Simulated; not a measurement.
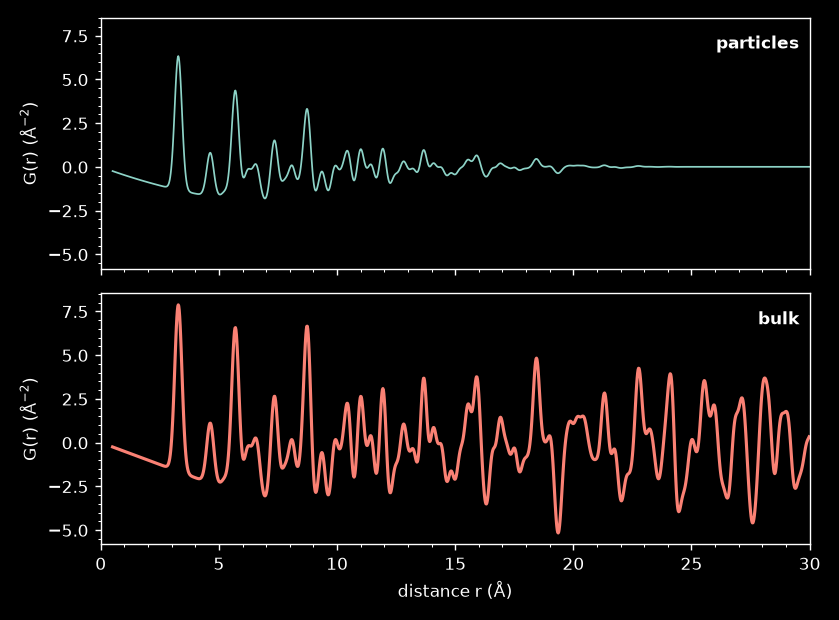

The curve is a calculated X-ray PDF: distances of the static structure, each pair weighted by the product of the atomic numbers (X-ray weights at Q = 0), broadened by Gaussians with σ = 0.15 Å, for spherical particles of Sc with the bulk structure: the bulk G(r) is multiplied by the envelope of a sphere of diameter D, 1 − 3r/2D + r³/2D³, with no surface relaxation. The number density is 0.04 atoms per Å³. It is based on the end point of a relaxation with DFT r2SCAN, scalar-relativistic, plane waves, PAW; the starting structure was generated, so it need not be a known form of this composition.

Question: How large are the particles?

Answer: About 25 Å (2.5 nm): the signal is half of the bulk amplitude at r ≈ 8.7 Å and vanishes at r = D, fading from view somewhat earlier.

Question: Roughly how many atoms does one particle hold?

Answer: About 330 (number density 0.04 Å⁻³ times πD³/6).

Run time: the r2SCAN cell relaxation behind this (4 atoms in its input) needed 2 min (wall time) on one thread (processor not recorded). The program was a development build.
